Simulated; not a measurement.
**Single-point calculation, with input and output: Sb (part 2 of 2)**

The same run, continued: Sb (slab, 5 atoms in the cell); DFT, PBE, all-electron LAPW, scalar-relativistic, no spin polarisation; 10×7×1 k-mesh, Fermi–Dirac smearing of 0.08 eV.

Geometry of the input (Å; fractional positions):
```
3.3885  0.0000  0.0000
0.0000  4.7920  0.0000
0.0000  0.0000  22.7769
Sb 0.0000  0.0000  0.3512
Sb 0.5000  0.5000  0.4256
Sb 0.0000  0.0000  0.5000
Sb 0.5000  0.5000  0.5744
Sb 0.0000  0.0000  0.6488
```

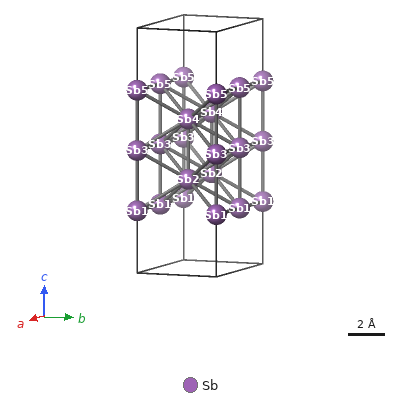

The structure (ball-and-stick view of the 2 × 1 repeat of the cell, with the vacuum cut short, seen slightly off an axis; atoms are numbered from 1 in the order of the input).

Log, continued
```
  k-point 1: bands = ["-142.0075", "-142.0075", "-141.9648", "-141.7636", "-141.7636", "-94.9858", "-94.9858", "-94.9801", "-94.9801", "-94.9602", "-94.9601", "-94.9597", "-94.9246", "-94.9152", "-94.7428", "-94.7428", "-94.7383", "-94.7383", "-94.7044", "-94.7044", "-26.8148", "-26.8092", "-26.7830", "-26.7815", "-26.7776", "-26.7753", "-26.7717", "-26.7614", "-26.7544", "-26.7501", "-26.7477", "-26.7272", "-26.7203", "-26.7200", "-26.6899", "-26.5617", "-26.5615", "-26.5207", "-26.5207", "-26.5017", "-26.5013", "-26.4973", "-26.4955", "-26.4951", "-26.4950", "-9.6209", "-8.4139", "-6.8354", "-5.6162", "-5.5518", "-1.3025", "-1.2524", "-0.2568", "1.1237", "1.2791", "1.9407", "3.2134", "3.3388", "3.5105", "4.6537", "5.6825", "5.7517", "6.0810", "6.5350", "6.8808", "7.1395", "7.3269", "7.4350", "7.6174"]
  k-point 2: bands = ["-142.0075", "-142.0075", "-141.9648", "-141.7636", "-141.7636", "-94.9858", "-94.9858", "-94.9801", "-94.9801", "-94.9602", "-94.9600", "-94.9598", "-94.9246", "-94.9152", "-94.7428", "-94.7428", "-94.7383", "-94.7383", "-94.7044", "-94.7044", "-26.8133", "-26.8089", "-26.7820", "-26.7803", "-26.7777", "-26.7745", "-26.7717", "-26.7606", "-26.7580", "-26.7511", "-26.7467", "-26.7256", "-26.7224", "-26.7194", "-26.6904", "-26.5616", "-26.5614", "-26.5210", "-26.5210", "-26.5023", "-26.5020", "-26.4970", "-26.4950", "-26.4948", "-26.4947", "-9.2337", "-8.0674", "-6.6944", "-6.6434", "-6.1196", "-1.7975", "-1.4879", "-0.0051", "0.8804", "1.9200", "2.9464", "3.4887", "3.9131", "3.9404", "4.9735", "5.5939", "6.1011", "6.1554", "6.4154", "6.6905", "6.9345", "7.1402", "7.9112", "7.9826"]
  k-point 23: bands = ["-142.0075", "-142.0075", "-141.9647", "-141.7636", "-141.7636", "-94.9858", "-94.9858", "-94.9807", "-94.9807", "-94.9601", "-94.9599", "-94.9598", "-94.9253", "-94.9151", "-94.7435", "-94.7435", "-94.7382", "-94.7382", "-94.7044", "-94.7044", "-26.7951", "-26.7933", "-26.7804", "-26.7776", "-26.7753", "-26.7739", "-26.7695", "-26.7637", "-26.7512", "-26.7416", "-26.7336", "-26.7233", "-26.7231", "-26.7111", "-26.6787", "-26.5406", "-26.5406", "-26.5130", "-26.5126", "-26.5116", "-26.5113", "-26.5003", "-26.5000", "-26.4800", "-26.4781", "-6.2414", "-6.1887", "-5.3903", "-5.2711", "-4.7930", "-2.5700", "-2.5601", "-1.4298", "-1.3619", "-0.4420", "0.5753", "0.8976", "1.6614", "2.6935", "2.7106", "3.3878", "3.6422", "4.8709", "4.9508", "5.1871", "8.4253", "9.0834", "9.0862", "9.6173"]
--- Löwdin populations: 5 sites ---
  site symbol       q [e]
     0     Sb     51.0081
     1     Sb     50.8926
     2     Sb     50.9371
     3     Sb     50.8926
     4     Sb     51.0081
  spilling = 0.001026 (of n_electrons = 255.000000)
```

File dos.tsv
```
# E-E_F[eV]	g_bin_mean(E)[states/eV]	N(E)
# format = dft-dos/2
# fermi_ev = 2.581304
# fermi_mp_grid = 10 7 1
# fermi_mp_shift = 0 0 0
# tetrahedron_fermi_ev = 2.583894
# g_bin_mean(E): the states in a bin one row spacing wide, centred on E, divided by that spacing. States that the method places at a single energy (under output.dos.method: tetrahedron, those of a tetrahedron whose four corners have one energy) are counted whole in the row whose bin holds that energy (on the edge of two bins, in the lower row). The sum of g_bin_mean over a run of rows, times the row spacing, is the number of states from half a spacing under the first of them to half a spacing over the last (a plain sum, not the trapezoid rule).
-14.000000	0.000000e0	9.000000e1
-13.800000	0.000000e0	9.000000e1
-13.600000	0.000000e0	9.000000e1
-13.400000	0.000000e0	9.000000e1
-13.200000	0.000000e0	9.000000e1
-13.000000	0.000000e0	9.000000e1
-12.800000	0.000000e0	9.000000e1
-12.600000	0.000000e0	9.000000e1
-12.400000	1.750805e-2	9.000000e1
-12.200000	6.638615e-1	9.005962e1
-12.000000	6.562571e-1	9.019852e1
-11.800000	7.442068e-1	9.034406e1
-11.600000	6.771667e-1	9.048326e1
-11.400000	7.108516e-1	9.062203e1
-11.200000	9.142161e-1	9.076849e1
-11.000000	1.452521e0	9.101393e1
-10.800000	1.357521e0	9.130101e1
-10.600000	1.406163e0	9.157860e1
-10.400000	1.469855e0	9.186327e1
-10.200000	1.629149e0	9.219937e1
-10.000000	1.731067e0	9.252421e1
-9.800000	1.502517e0	9.283654e1
-9.600000	1.501603e0	9.313777e1
-9.400000	2.801948e0	9.348759e1
-9.200000	3.780908e0	9.423673e1
-9.000000	3.392520e0	9.496031e1
-8.800000	3.053825e0	9.563870e1
-8.600000	2.145365e0	9.610562e1
-8.400000	3.393752e0	9.664675e1
-8.200000	3.346613e0	9.737461e1
-8.000000	3.705537e0	9.801379e1
-7.800000	3.642809e0	9.883429e1
-7.600000	3.520616e0	9.940164e1
-7.400000	7.816418e-1	9.999230e1
-7.200000	0.000000e0	1.000000e2
-7.000000	0.000000e0	1.000000e2
-6.800000	0.000000e0	1.000000e2
-6.600000	0.000000e0	1.000000e2
-6.400000	0.000000e0	1.000000e2
-6.200000	0.000000e0	1.000000e2
-6.000000	0.000000e0	1.000000e2
-5.800000	0.000000e0	1.000000e2
-5.600000	0.000000e0	1.000000e2
-5.400000	0.000000e0	1.000000e2
-5.200000	7.348284e-2	1.000000e2
-5.000000	4.661166e-1	1.000547e2
-4.800000	5.940434e-1	1.001658e2
-4.600000	9.713773e-1	1.002928e2
-4.400000	1.872226e0	1.005840e2
-4.200000	2.335526e0	1.010121e2
-4.000000	4.197514e0	1.016409e2
-3.800000	4.633867e0	1.025302e2
-3.600000	3.473851e0	1.033986e2
-3.400000	3.539594e0	1.040636e2
-3.200000	2.711819e0	1.047320e2
-3.000000	2.622998e0	1.052219e2
-2.800000	3.427271e0	1.057860e2
-2.600000	3.224356e0	1.065486e2
-2.400000	2.745462e0	1.071119e2
-2.200000	2.877309e0	1.076904e2
-2.000000	3.289145e0	1.082843e2
-1.800000	3.198878e0	1.089035e2
-1.600000	3.131839e0	1.095751e2
-1.400000	2.254158e0	1.101114e2
-1.200000	3.029030e0	1.106187e2
-1.000000	2.969900e0	1.112501e2
-0.800000	2.958925e0	1.118116e2
-0.600000	4.360804e0	1.125138e2
-0.400000	3.939419e0	1.134097e2
-0.200000	3.802695e0	1.141247e2
0.000000	4.845834e0	1.149864e2
0.200000	4.225958e0	1.159410e2
0.400000	3.626360e0	1.167445e2
0.600000	3.747273e0	1.174090e2
0.800000	5.461484e0	1.183519e2
1.000000	4.992615e0	1.194374e2
1.200000	4.721888e0	1.203519e2
1.400000	4.710042e0	1.213647e2
1.600000	3.745149e0	1.221915e2
1.800000	3.441748e0	1.229058e2
2.000000	3.381486e0	1.235913e2
2.200000	4.071166e0	1.242954e2
2.400000	4.357244e0	1.252032e2
2.600000	3.964384e0	1.260081e2
2.800000	3.726111e0	1.268060e2
3.000000	3.000159e0	1.274507e2
3.200000	2.838111e0	1.280354e2
3.400000	2.994617e0	1.285797e2
3.600000	2.793320e0	1.292383e2
3.800000	1.558451e0	1.296449e2
4.000000	6.921565e-1	1.298574e2
4.200000	1.223713e0	1.300126e2
4.400000	1.793852e0	1.303006e2
4.600000	2.910250e0	1.308008e2
4.800000	3.498794e0	1.314025e2
5.000000	4.520383e0	1.322501e2
5.200000	4.133052e0	1.331581e2
5.400000	5.357884e0	1.339311e2
5.600000	5.630463e0	1.351934e2
5.800000	4.102609e0	1.361513e2
6.000000	2.322949e0	1.368140e2
6.200000	1.705473e0	1.371866e2
6.400000	1.519238e0	1.375212e2
6.600000	9.861955e-1	1.378076e2
6.800000	4.418597e-1	1.379056e2
7.000000	2.561224e-1	1.379882e2
7.200000	0.000000e0	1.380000e2
7.400000	0.000000e0	1.380000e2
7.600000	0.000000e0	1.380000e2
7.800000	0.000000e0	1.380000e2
8.000000	0.000000e0	1.380000e2
```

File populations.tsv
```
# site	symbol	l	j	q
# orbitals = lowdin
# n_electrons = 255.000000
# spilling = 0.001026
# projection_atom_Sb: 1s2 2s2 2p6 3s2 3p6 3d10 4s2 4p6 4d10 5s2 5p3
0	Sb	0_1S	-	2.000000
0	Sb	0_2S	-	1.999993
0	Sb	0_3S	-	1.999893
0	Sb	0_4S	-	1.998524
0	Sb	0_5S	-	1.917728
0	Sb	1_2P	-	6.000000
0	Sb	1_3P	-	5.999993
0	Sb	1_4P	-	5.999219
0	Sb	1_5P	-	3.093598
0	Sb	2_3D	-	10.000000
0	Sb	2_4D	-	9.999122
1	Sb	0_1S	-	2.000000
1	Sb	0_2S	-	1.999994
1	Sb	0_3S	-	1.999912
1	Sb	0_4S	-	1.998796
1	Sb	0_5S	-	1.928465
1	Sb	1_2P	-	6.000000
1	Sb	1_3P	-	5.999989
1	Sb	1_4P	-	5.998756
1	Sb	1_5P	-	2.967691
1	Sb	2_3D	-	10.000000
1	Sb	2_4D	-	9.998992
2	Sb	0_1S	-	2.000000
2	Sb	0_2S	-	1.999993
2	Sb	0_3S	-	1.999899
2	Sb	0_4S	-	1.998623
2	Sb	0_5S	-	1.916866
2	Sb	1_2P	-	6.000000
2	Sb	1_3P	-	5.999988
2	Sb	1_4P	-	5.998680
2	Sb	1_5P	-	3.024140
2	Sb	2_3D	-	10.000000
2	Sb	2_4D	-	9.998876
3	Sb	0_1S	-	2.000000
3	Sb	0_2S	-	1.999994
3	Sb	0_3S	-	1.999912
3	Sb	0_4S	-	1.998796
3	Sb	0_5S	-	1.928465
3	Sb	1_2P	-	6.000000
3	Sb	1_3P	-	5.999989
3	Sb	1_4P	-	5.998756
3	Sb	1_5P	-	2.967691
3	Sb	2_3D	-	10.000000
3	Sb	2_4D	-	9.998992
4	Sb	0_1S	-	2.000000
4	Sb	0_2S	-	1.999993
4	Sb	0_3S	-	1.999893
4	Sb	0_4S	-	1.998524
4	Sb	0_5S	-	1.917728
4	Sb	1_2P	-	6.000000
4	Sb	1_3P	-	5.999993
4	Sb	1_4P	-	5.999219
4	Sb	1_5P	-	3.093597
4	Sb	2_3D	-	10.000000
4	Sb	2_4D	-	9.999122
```

Results in brief

| quantity | value |
| --- | --- |
| outcome | converged |
| electrons in bands | 115 |
| free energy | −881838.6648 eV |
| Fermi energy | 2.581 eV |
| electronic character | metal |
| largest force (length of the vector) | 0.724 eV/Å |
| hardware | 2 threads of Intel Xeon (Sapphire Rapids), 64 GiB of memory available, shared host |
| wall time | 44 s (CPU time 87 s) |
| peak memory | 0.71 GiB |
